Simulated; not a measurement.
System: AlN, space group P6_3mc (No. 186) (cell built by us, not taken from a database).

Input of the run:
```
crystal:
  lattice:
    - [3.1138048259, 0.0, 0.0]
    - [-1.5569024129, 2.6966340816, 0.0]
    - [0.0, 0.0, 4.9836777897]
  atoms:
    - { symbol: Al, position: [0.3333333333, 0.6666666667, -0.003491279] }
    - { symbol: Al, position: [0.6666666667, 0.3333333333, 0.496508721] }
    - { symbol: "N", position: [0.3333333333, 0.6666666667, 0.378491279] }
    - { symbol: "N", position: [0.6666666667, 0.3333333333, 0.878491279] }
kpoints:
  mp_grid: { grid: [9, 9, 4] }
hamiltonian:
  xc: pbesol
scf:
  occupations: { method: fixed }
phonons:
  method: dfpt
  dielectric: true
  qpoints: [[0, 0, 0]]
  rigid_motions: translations
```

Run as:
```bash
dft run input.yaml --threads 4 --pin off --max-ram 7372MiB --backend cpu --events-out ev --progress --plain --runs-dir out
```

Method: Born effective charges by linear response at the zone centre, in units of the proton charge, Cartesian axes of the given cell; DFT, PBEsol, plane waves, PAW. Level: PBEsol, no spin polarisation.

- periodic directions: 3
- potentials: PAW
- wave cutoff: 420 eV
- k mesh: 9×9×4

Describe the result: the mean Born effective charge of each atom. The cases: Al 1; Al 2; N 1; N 2.

All are equal in size, 2.58 e, and the charges add up to 0.00 e. Al 1, Al 2, N 1 and N 2 are equally anisotropic; for Al 1: its diagonal components run from 2.53 to 2.69 e.

```tsv
atom	mean Born effective charge (e)	Born charge xx (e)	Born charge zz (e)
Al 1	2.582	2.528	2.69
Al 2	2.582	2.528	2.69
N 1	-2.582	-2.528	-2.69
N 2	-2.582	-2.528	-2.69
```

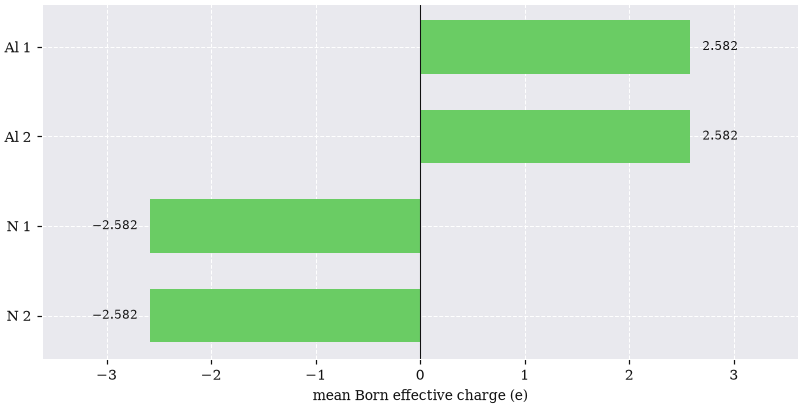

Note: response not fully shown to be converged on the k mesh.

Timing: the PBEsol phonon run behind this took 18 s of wall time on 4 threads of Intel Xeon Platinum 8259CL (Skylake/Cascade Lake), with a peak memory of 0.6 GiB. The host was shared with other jobs. The program was a development build.
